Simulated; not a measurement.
## MoSe$_{2}$: band-structure calculation

The run: band-structure calculation of MoSe$_{2}$ (3 atoms in the cell). Method and program: DFT, PBE, plane waves, PAW, no spin polarisation.

The structure was built on a prototype by a generator. The geometry comes from this level: r2scan-rvv10 (a point of a series of strains). It belongs to a series of runs on one base structure; here: biaxial_xy strain -2.1%. Figures and captions count atoms from 1; the log counts them from 0 in places.

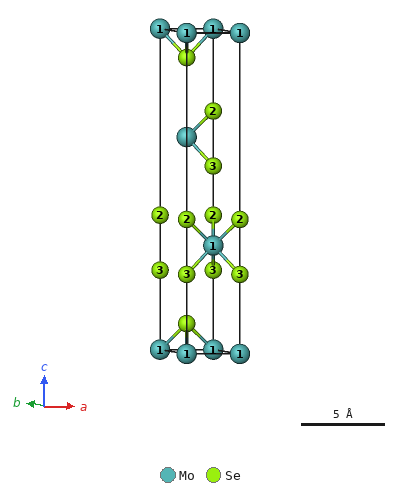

*The structure as given in the input (ball-and-stick view of the cell 3 times as large as that of the calculation, set on its symmetry axes, seen at an oblique angle; atoms are numbered from 1 in the order of the input).*

### Summary

| quantity | value |
| --- | --- |
| outcome | converged |
| space group (tolerance 0.01 Å) | R3m (160) |
| electrons treated | 46 |
| free energy | −15896.1277 eV |
| Fermi energy | 13.106 eV |
| gap on the k-point mesh | 0.95 eV |
| pressure | 6.35 GPa |
| largest force (length of the vector) | 0.217 eV/Å |
| hardware | 4 threads of Arm Neoverse V1, 112 GiB of memory available, shared host |
| wall time | 6.1 s (CPU time 23 s) |
| peak memory | 0.43 GiB |

### Remarks

The cell is under a pressure of 6.4 GPa at this level, so it is not at its volume of zero pressure.

### Input
```yaml
crystal:
  lattice:
    - [1.6192533149, 0.9348763372, 6.5331238605]
    - [-1.6192533149, 0.9348763372, 6.5331238605]
    - [0.0, -1.8697526745, 6.5331238605]
  atoms:
    - { symbol: Mo, position: [-2.62881e-05, -2.62881e-05, -2.62881e-05] }
    - { symbol: Se, position: [0.4189844388, 0.4189844388, 0.4189844388] }
    - { symbol: Se, position: [0.2477085162, 0.2477085162, 0.2477085162] }
kpoints:
  mp_grid: { grid: [10, 10, 10] }
  band_path:
    path:
      - [0.0, 0.0, 0.0]
      - [-0.5, -0.5, -0.5]
      - [-0.5, -0.1809128535, -0.8190871465]
      - [-0.1809128535, 0.1809128535, -0.5]
      - [0.0, 0.0, -0.5]
      - [0.0, 0.3404564267, -0.3404564267]
      - [-0.3404564267, 0.0, -0.6595435733]
      - [-0.5, 0.0, -0.5]
      - [-0.1628215681, 0.1628215681, -0.5]
      - [0.0, 0.1875, -0.1875]
    npoints: 1
hamiltonian:
  xc: pbe
scf:
  occupations: { method: fermi_dirac, width: 0.02 }
  n_extra_bands: 4
output:
  forces: true
  stress: true
  eigenvalues: true
```

Launch command:
```bash
dft run input.yaml --threads 4 --pin off --max-ram 3686MiB --backend cpu --events-out ev --progress --plain --runs-dir out
```

### Output
```
basis.fft_grid_basis auto: the FFT boxes are laid along the combinations [[1, 0, -1], [0, 1, -1], [0, 0, 1]] of the cell's own vectors, 3.239, 3.239 and 6.795 Å long. The dense box has 24×24×48 points. Along the cell's own vectors, as sized, it would have 48×48×48, 4.00 times as many. Of the 6 symmetry operations that the crystal satisfies within crystal.symmetry.tolerance (time reversal apart; of a slab, those that keep its plane) the dense box along the cell's own vectors carries 6, and the one as laid loses 4 of those. basis.fft_grid_basis: typed keeps the cell's own vectors: state it where this run's energies or levels are differenced outside the engine with another run's, or held beside a run that keeps those vectors.
scf.n_extra_bands = 4 over 23 filled bands (N_el = 46.0): the run solves 27 bands
Engine: dft, aarch64-unknown-linux-gnu
Pseudopotentials: kind: paw
Pseudopotential: Mo, paw, valence charge 14, recommended cutoff 420 eV (normal), Mo.paw
Pseudopotential: Se, paw, valence charge 16, recommended cutoff 420 eV (normal), Se.paw
Functional definition: PBE
  parameter kappa = 0.804
  parameter beta = 0.06672455060314922
  exchange = pbe_x(kappa = kappa, mu = beta*pi^2/3)
  correlation = pbe_c(beta = beta)
Crystal: 3 atoms, lattice volume = 59.339 Å³
Basis set: ecut = 420 eV, 1197 PW (Γ), FFT grids on a1−a3, a2−a3, a3, exchange–correlation on 48×48×96 points (8 copies of the dense FFT grid, shifted against one another)
Bands: 27, of which v1, the nominal top of the filled ones, is band 23 counted from 1 (22 counted from 0)
Symmetry: 6 space group operations
Space group: R3m (ITA 160), of the structure as read, at distance tolerance 3.9e-5 Å
k-points: 116 of 1000 (time reversal used)
Non-local potential: Mo, projectors of the file, l = 0: 3, l = 1: 2, l = 2: 2, l = 3: 1
Non-local potential: Se, projectors of the file, l = 0: 2, l = 1: 2, l = 2: 3, l = 3: 1
PAW form: soft (Blöchl's): semilocal exchange-correlation on the pseudo side does not see the compensation charge
PAW one-centre angular grid: Mo, 590 points (default); XC on 64 Gauss nodes
PAW one-centre angular grid: Se, 590 points (default); XC on 64 Gauss nodes
Initial density: superposition of atomic densities (neutral atoms: chi_scale 0, normalization atom), corrected by the library's trained network
Initial wavefunctions: pseudopotential atomic-orbital guess
Functional: x = pbe(κ = 0.804, μ = 0.2195149727645171), c = pbe(β = 0.06672455060314922)
SCF iter   1: F=—  HF=-15896.121191 eV  |F-HF|=—  |Δ(HF+E_count)|=         —  Δρ=5.13e-3  dr2=5.60e-3  ethr=1.77e-3  ⟨swp⟩=6.1  Hψ=12691  notcnv=0
preconditioner: auto → Resta (q_TF=auto, 2.615 Å⁻¹)  ε∞=7.7  [insulator: Δε(μ)=0.946 eV  Ē_g=7.930 eV  σ=0.020 eV  W_gap=1.00  n_scr=22 (ndim 8)  ℏωp=20.5 eV  f_vac=0.042  D(μ)=0.00/eV (n_scr^D=0)  ε∞_Penn≈7.7]
SCF iter   2: F=—  HF=-15896.125658 eV  |F-HF|=—  |Δ(HF+E_count)|=   4.47e-3  Δρ=2.92e-3  dr2=1.66e-3  ethr=1.22e-5  ⟨swp⟩=2.0  Hψ=5582  notcnv=0
SCF iter   3: F=—  HF=-15896.127250 eV  |F-HF|=—  |Δ(HF+E_count)|=   1.59e-3  Δρ=1.40e-3  dr2=4.49e-4  ethr=3.61e-6  ⟨swp⟩=2.0  Hψ=4210  notcnv=0
SCF iter   4: F=—  HF=-15896.127741 eV  |F-HF|=—  |Δ(HF+E_count)|=   4.90e-4  Δρ=1.13e-4  dr2=9.18e-6  ethr=9.76e-7  ⟨swp⟩=2.0  Hψ=4221  notcnv=0
SCF iter   5: F=—  HF=-15896.127747 eV  |F-HF|=—  |Δ(HF+E_count)|=   6.83e-6  Δρ=4.07e-5  dr2=2.23e-6  ethr=1.99e-8  ⟨swp⟩=2.0  Hψ=5651  notcnv=0
SCF iter   6: F=—  HF=-15896.127748 eV  |F-HF|=—  |Δ(HF+E_count)|=   9.06e-7  Δρ=1.79e-5  dr2=4.63e-7  ethr=4.84e-9  ⟨swp⟩=2.0  Hψ=5663  notcnv=0
SCF iter   7: F=-15896.127749 eV  HF=-15896.127749 eV  |F-HF|=9.76e-9  |Δ(HF+E_count)|=   2.09e-7  Δρ=7.48e-6  dr2=5.77e-8  ethr=2.17e-10  ⟨swp⟩=5.8  Hψ=13848  notcnv=0
SCF 1 converged in 7 iterations: F = -15896.127749 eV  dr2 = 5.77e-8
  greatest PAW one-centre occupation: 1.000 electrons in one spin orbital (limit 2), on the Se atom at site 1 (counted from 0), in its partial waves of l = 2
NSCF: frozen V_eff on 10 k-points
SCF converged after 7 iterations
Free energy (F): -15896.127749 eV
Harris-Foulkes:  -15896.127749 eV  (|F-HF|=9.76e-9)
Internal energy: -15896.127749 eV  (E = F + TS)
E sigma→0 (E₀):  -15896.127749 eV
Fermi energy:    13.106149 eV
--- Per-component energies (eV) ---
  E_band       = -798.939557
  E_kinetic    = 681.867219
  E_local      = -5897.736168  (includes V_loc(G=0)·N_el)
  E_nonlocal   = -1047.909874
  E_hartree    = 2799.639975
  E_xc         = -393.879268
  E_vxc        = -428.068202  (∫ρ·V_xc dr)
  E_paw        = -7024.111109  (= ΣΔE_a)
  E_vpaw       = 293.636517  (= ΣTr[D̂ρ^β])
  E_aug_tail   = -0.001156  (compensation charges beyond the density's cutoff)
  E_ewald      = -5013.997368
  E_smearing   = -0.000000  (= −TS)
  E_closure    = -0.000000  (closes the sum)
  Σ components = -15896.127749   (vs F -15896.127749, Δ=0.00e0)
--- Forces (eV/Å), atoms counted from 1 ---
  atom   1  Mo    -0.00000000    -0.00000000     0.00113210
  atom   2  Se    -0.00000000    -0.00000000     0.21569948
  atom   3  Se     0.00000000     0.00000000    -0.21678694
  max |Σ_I F_I| component: 4.46e-5 eV/Å
--- Stress (GPa, compression-positive) ---
        7.235523       0.000000       0.000000
        0.000000       7.235523       0.000000
        0.000000       0.000000       4.581436
  P = ⅓ Tr σ = 6.3508 GPa (63.508 kbar)
--- Band table (eV; the first three rows and the last of 116) ---
  k-point 0: bands = ["-48.3565", "-35.0123", "-35.0123", "-35.0116", "-35.0116", "-34.9752", "-34.9752", "-34.9727", "-34.9727", "-34.9610", "-34.9573", "-22.5550", "-22.3066", "-22.3066", "-2.2088", "-0.8582", "6.2096", "10.3376", "10.3376", "11.3449", "11.3449", "11.4863", "11.7514", "15.3789", "15.3789", "15.7441", "15.7441"]
  k-point 1: bands = ["-48.3536", "-35.0123", "-35.0118", "-35.0116", "-35.0111", "-34.9753", "-34.9752", "-34.9729", "-34.9728", "-34.9607", "-34.9570", "-22.5483", "-22.3370", "-22.3134", "-2.0578", "-0.7855", "6.3977", "9.9722", "10.4881", "10.6488", "11.1055", "11.5194", "12.0793", "15.0179", "15.1311", "15.5057", "15.6020"]
  k-point 2: bands = ["-48.3463", "-35.0122", "-35.0116", "-35.0105", "-35.0098", "-34.9757", "-34.9754", "-34.9734", "-34.9730", "-34.9600", "-34.9563", "-22.5308", "-22.4160", "-22.3314", "-1.6321", "-0.5813", "6.8769", "9.1217", "9.6685", "10.5842", "10.8973", "11.4759", "11.7415", "14.1124", "15.0850", "15.2692", "15.9370"]
  k-point 115: bands = ["-48.3565", "-35.0123", "-35.0123", "-35.0116", "-35.0116", "-34.9752", "-34.9752", "-34.9727", "-34.9727", "-34.9608", "-34.9574", "-22.5550", "-22.3065", "-22.3065", "-1.9334", "-1.2691", "7.2901", "9.2443", "10.3220", "10.3220", "11.3725", "11.3725", "12.6462", "15.4997", "15.4997", "15.5918", "15.5918"]
```

### File bands.tsv
```
# k_distance	band_0	band_1	band_2	band_3	band_4	band_5	band_6	band_7	band_8	band_9	band_10	band_11	band_12	band_13	band_14	band_15	band_16	band_17	band_18	band_19	band_20	band_21	band_22	band_23	band_24	band_25	band_26
# fermi_ev = 13.106149
# lock_threshold_ev = 1e-6
# [0, 0, 0] at k_distance = 0.000000
# [-0.5, -0.5, -0.5] at k_distance = 0.480871
# [-0.5, -0.1809128535, -0.8190871465] at k_distance = 1.719025
# [-0.1809128535, 0.1809128535, -0.5] at k_distance = 2.053598
# [0, 0, -0.5] at k_distance = 2.755594
# [0, 0.3404564267, -0.3404564267] at k_distance = 3.435722
# [-0.3404564267, 0, -0.6595435733] at k_distance = 3.759858
# [-0.5, 0, -0.5] at k_distance = 4.378935
# [-0.1628215681, 0.1628215681, -0.5] at k_distance = 5.052586
# [0, 0.1875, -0.1875] at k_distance = 5.633697
# levels_relative_to = fermi_ev
# free_energy_ev = -15896.127749
# largest_residual_norms_ev = 1.910e-3 8.166e-4 1.022e-3 6.089e-4 1.120e-3 4.607e-4 4.896e-4 4.913e-4 5.949e-4 7.851e-4 9.958e-4 3.896e-4 4.358e-4 4.733e-4 4.818e-4 4.415e-4 7.722e-4 1.354e-3 1.216e-3 1.482e-3 1.611e-3 1.117e-3 1.048e-3 1.387e-3 7.335e-4 1.088e-3 1.417e-3
0.000000	-61.462601	-48.118492	-48.118492	-48.117779	-48.117779	-48.081308	-48.081308	-48.078891	-48.078891	-48.067107	-48.063403	-35.661129	-35.412720	-35.412720	-15.314919	-13.964371	-6.896575	-2.768576	-2.768576	-1.761218	-1.761218	-1.619891	-1.354713	2.272732	2.272732	2.637935	2.637935
0.480871	-61.462600	-48.118496	-48.118496	-48.117771	-48.117771	-48.081388	-48.081388	-48.078805	-48.078805	-48.066943	-48.063562	-35.661146	-35.412693	-35.412693	-15.039508	-14.375285	-5.816056	-3.861800	-2.784169	-2.784169	-1.733698	-1.733698	-0.459954	2.393562	2.393562	2.485693	2.485693
1.719025	-61.429450	-48.116019	-48.115160	-48.114675	-48.114294	-48.083171	-48.082417	-48.080429	-48.079615	-48.064219	-48.060506	-35.651552	-35.605477	-35.582235	-12.904036	-12.902540	-5.982194	-5.479122	-4.845484	-4.243419	-3.871412	-2.925341	-0.706859	1.019289	1.710731	2.602340	3.850947
2.053598	-61.429450	-48.116019	-48.115160	-48.114675	-48.114294	-48.083171	-48.082417	-48.080429	-48.079615	-48.064219	-48.060506	-35.651552	-35.605477	-35.582235	-12.904036	-12.902540	-5.982194	-5.479122	-4.845484	-4.243419	-3.871412	-2.925341	-0.706859	1.019289	1.710731	2.602340	3.850947
2.755594	-61.433057	-48.118664	-48.117417	-48.113128	-48.112458	-48.083034	-48.081977	-48.080522	-48.079520	-48.064468	-48.060701	-35.724320	-35.590780	-35.484268	-13.247595	-13.027413	-6.720107	-5.688999	-4.830480	-3.515824	-2.513199	-1.597450	-1.118570	1.426670	1.619819	3.208810	3.244625
3.435722	-61.429378	-48.115948	-48.115156	-48.114616	-48.114402	-48.083167	-48.082426	-48.080430	-48.079618	-48.064217	-48.060497	-35.649042	-35.608920	-35.582053	-12.901923	-12.894102	-5.988773	-5.458987	-4.894882	-4.251112	-3.808120	-2.969862	-0.695770	0.993197	1.713427	2.579205	3.875142
3.759858	-61.429378	-48.115948	-48.115156	-48.114616	-48.114402	-48.083167	-48.082426	-48.080430	-48.079618	-48.064217	-48.060497	-35.649042	-35.608920	-35.582053	-12.901923	-12.894102	-5.988773	-5.458987	-4.894882	-4.251112	-3.808120	-2.969862	-0.695770	0.993197	1.713427	2.579205	3.875142
4.378935	-61.433057	-48.118632	-48.117453	-48.113123	-48.112464	-48.083114	-48.082130	-48.080440	-48.079367	-48.064390	-48.060774	-35.724315	-35.590789	-35.484284	-13.146439	-13.137806	-6.579094	-5.876892	-4.512350	-3.431451	-3.099071	-1.390818	-1.352667	1.387212	1.810726	2.696519	3.685117
5.052586	-61.429364	-48.115932	-48.115151	-48.114578	-48.114455	-48.083158	-48.082434	-48.080432	-48.079625	-48.064220	-48.060494	-35.648277	-35.609895	-35.582036	-12.908437	-12.885149	-5.988273	-5.483026	-4.907123	-4.211730	-3.793448	-2.974115	-0.698356	0.977137	1.692101	2.548421	3.881625
5.633697	-61.440892	-48.117942	-48.117090	-48.115039	-48.114397	-48.082471	-48.081954	-48.079982	-48.079440	-48.065189	-48.061445	-35.621160	-35.609474	-35.488282	-13.970088	-13.298959	-5.794710	-4.634732	-4.527562	-3.648760	-2.640494	-1.785094	-1.332657	0.472461	1.661357	2.102897	3.562434
```

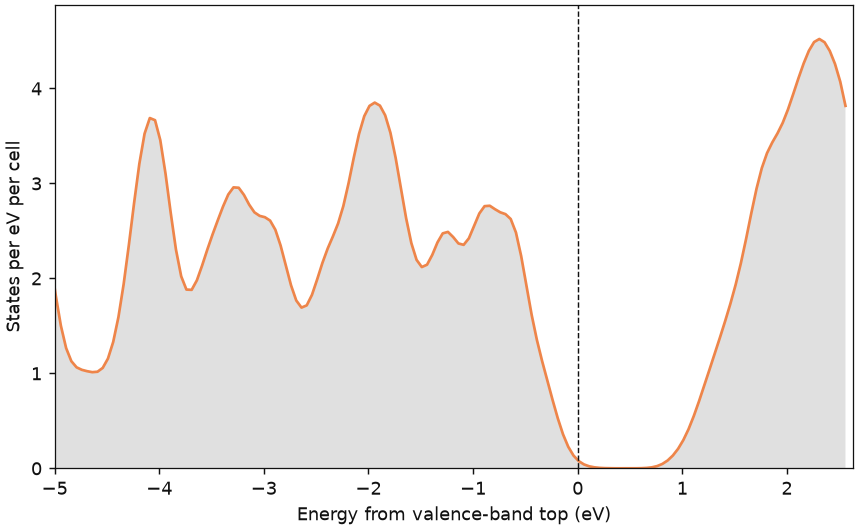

*Density of states (the curve is built from the levels of the k mesh with Gaussians 0.3 eV wide, which also blur the band edges), with energies from the valence-band top.*

There is a gap of 0.95 eV on the k-point mesh. The curves stop near 2.1 eV above the Fermi level, where the computed bands end. Small ripples come from the finite k-point mesh.

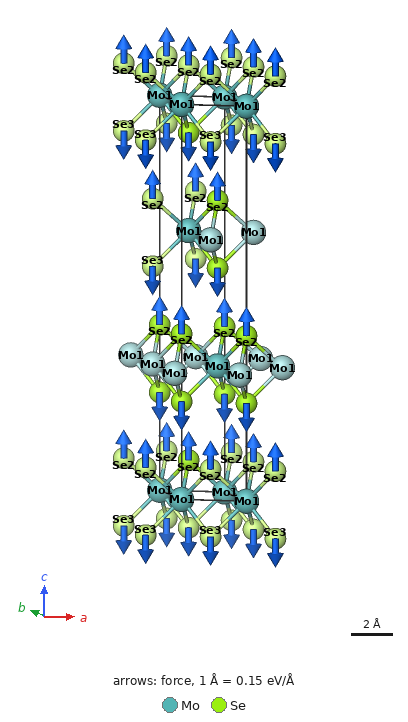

*Forces on the atoms as blue arrows (ball-and-stick view of the cell 3 times as large as that of the calculation, set on its symmetry axes, seen slightly off an axis; neighbours outside the cell are drawn fainter; atoms are numbered from 1 in the order of the input); the smallest are left out.*

The largest act on Se2, Se3 (0.22 eV/Å). The geometry is not a stationary point of this energy.
